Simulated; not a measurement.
System: SrO, space group Fm-3m (No. 225) (one of a set of cubic test structures, which need not be the stable phase).

One of the inputs:
```
crystal:
  lattice:
    - [0.0, 2.582549809786, 2.582549809786]
    - [2.582549809786, 0.0, 2.582549809786]
    - [2.582549809786, 2.582549809786, 0.0]
  atoms:
    - { symbol: Sr, position: [0.0, 0.0, 0.0] }
    - { symbol: O, position: [0.5, 0.5, 0.5] }
kpoints:
  mp_grid: { grid: [4, 4, 4] }
hamiltonian:
  xc: hse06
  pseudopotentials:
    kind: paw
    paw:
      O: "pseudopotentials/pbe/paw/dft_paw_generated_hard_1/O.paw"
      Sr: "pseudopotentials/pbe/paw/dft_paw_generated_hard_1/Sr.paw"
scf:
  occupations: { method: fermi_dirac, width: 0.05 }
  convergence: { dr2_threshold: "1e-10 eV" }
  exx: { energy_threshold: "2e-8 eV", singularity: regularized }
output:
  forces: true
  stress: true
  eigenvalues: true
```

Launched with:
```bash
dft run input.yaml --threads 2
```

Computed with a development build: equation of state of a cubic crystal from periodic Kohn-Sham density functional theory without spin, third-order Birch-Murnaghan fit to the free energies; pressure corrected for the finite basis. Level: HSE06.

- structure type: rock salt
- atoms in cell: 2
- space group number: 225
- lattice centring: face-centred primitive
- k mesh: 4×4×4
- occupation method: Fermi–Dirac
- occupation width: 0.05 eV
- wave cutoff: 700 eV
- datasets: hard PAW
- density tolerance: 1e-10 eV
- bands: 12
- density cutoff ratio: 4
- search for lower states: default
- exchange singularity: regularized

What does the calculation give for the energy above the lowest point against volume? The volume takes the values 16.17, 16.70, 17.22, 17.75, 18.28 Å³/atom.

A third-order Birch–Murnaghan fit gives V0 = 17.11 Å³/atom, B0 = 92.6 GPa and B′ = 4.5. The energy above the lowest point is 16.4 meV/atom at volume 16.17 Å³/atom and 20.2 meV/atom at 18.28 Å³/atom; the lowest computed point is at volume 17.22 Å³/atom (0.0 meV/atom).

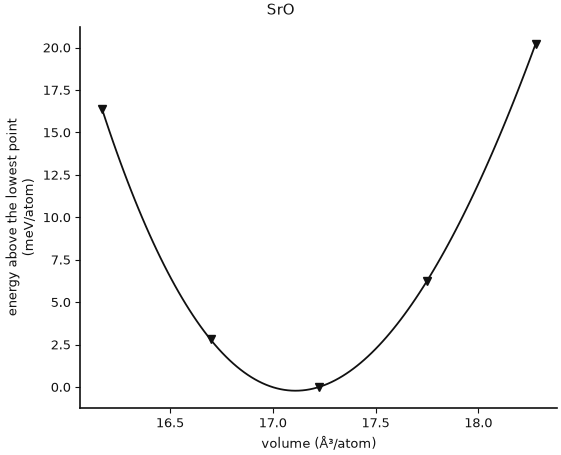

Caveats: pseudopotentials made with PBE, not this functional.
